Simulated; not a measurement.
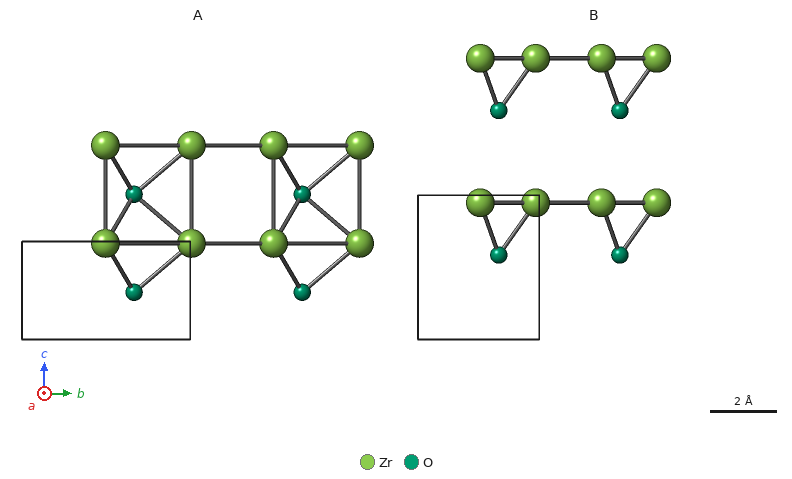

Two geometries of crystalline Zr3O (a generated structure, set up in P3m1) (coarse preliminary run), drawn at one scale. One is the start of a relaxation, the other its converged end. The picture is a ball-and-stick view of the cell of the calculation, repeated 1 × 2 × 2 with one cell outlined, seen along the a axis.

Computed with DFT PBE, scalar-relativistic, plane waves, PAW. (plane-wave cutoff 420 eV; k-point mesh 6 × 6 × 4; occupations gaussian; smearing width 0.1 eV; no spin polarisation; cell and atoms relaxed; force threshold 0.04 eV/Å; at most 70 steps)

Question: Which of the two is the end point?

Answer: Structure A is the relaxed one. The atom that moves furthest relative to the cell is the O atom (0.31 Å along −c). By element the largest moves are O 0.31 Å, Zr 0.21 Å. The drawn cell changes as follows: a = b 4.279 → 5.940 Å (+38.8 %), c 4.419 → 2.998 Å (−32.2 %); the volume changes by +30.7 %. Near-neighbour distances that change, for instance: Zr–Zr 4.419 → 2.998 Å, Zr–Zr 1.955 → 3.039 Å, O–Zr 3.039 → 2.309 Å, Zr–Zr 2.324 → 2.901 Å. New near contacts form: O–Zr (3.04 → 2.31 Å). Among the angles between lasting bonds that change: Zr–O–Zr 60.0° → 82.4°, Zr–Zr–O 120.0° → 131.2°. The space group (tolerance 0.01 Å) goes from P3m1 (No. 156) to P-6m2 (No. 187). Over 12 accepted moves (14 points after the start) the energy falls by 20.031 eV per cell of the calculation. Largest force component: 21 eV/Å at the start, 0.028 eV/Å at the end. The pressure goes from 116.77 to 0.26 GPa. At 2 points the geometry stayed and the basis and grid were re-selected for the new cell (energy shift of 0.775 eV per cell of the calculation at most each time). Cost: 76 s on 1 thread of Arm Neoverse V2, with other jobs on the host, peak memory 0.34 GiB.
